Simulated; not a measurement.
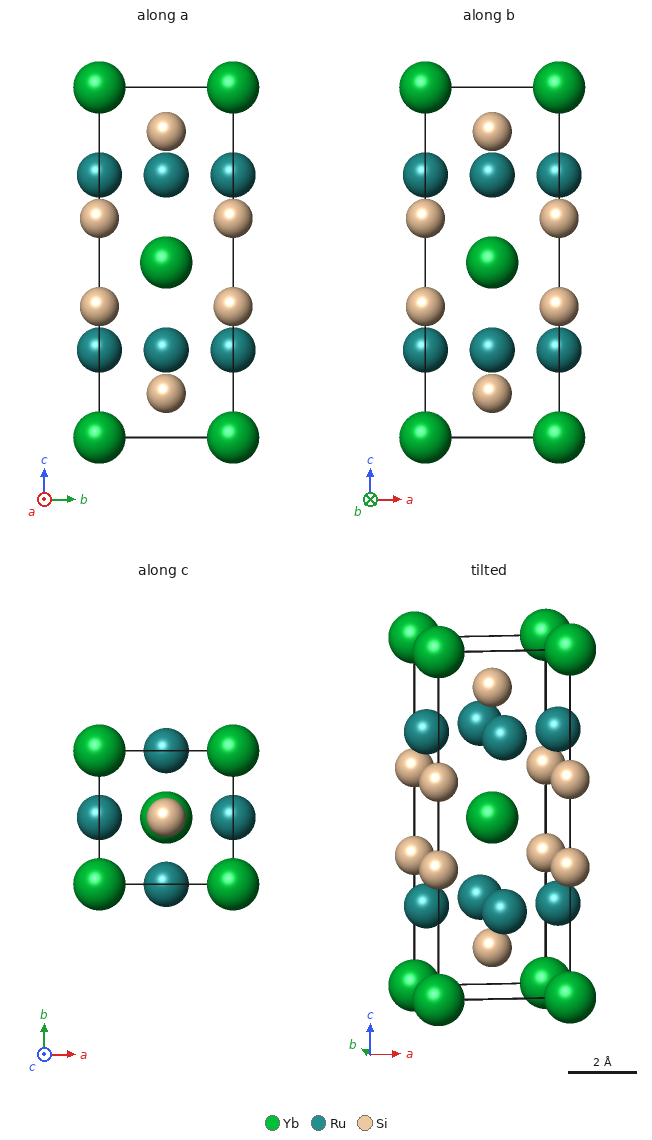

Spheres-only drawing of the structure, looking along the a axis, along the b axis, along the c axis and slightly off an axis. Thin lines show the conventional unit cell, with boundary atoms drawn in all their periodic places.

Lattice parameters: a = 3.955 Å, b = 3.955 Å, c = 10.357 Å, α = 90.00°, β = 90.00°, γ = 90.00°.

Record the structure as a table of Wyckoff sites, with free fractional coordinates to two decimals.

Answer. Space group I4/mmm (No. 139).
```
atom  site     x     y     z
  Yb    2a  0.00  0.00  0.00
  Ru    4d  0.00  0.50  0.25
  Si    4e  0.00  0.00  0.37
```

It derives from a structure type known for this compound. Earlier steps of the study, as a rule a relaxation of our own, may have changed the cell and positions, so they can lie some per cent off the listed ones. It was run through an electronic-structure code as a DFT input.

Run time: the r2SCAN single point behind this (5 atoms in its input) took 9.1 s of wall time on 8 threads of Arm Neoverse V1, with a peak memory of 0.87 GiB. The host was shared, and the program was a development build.
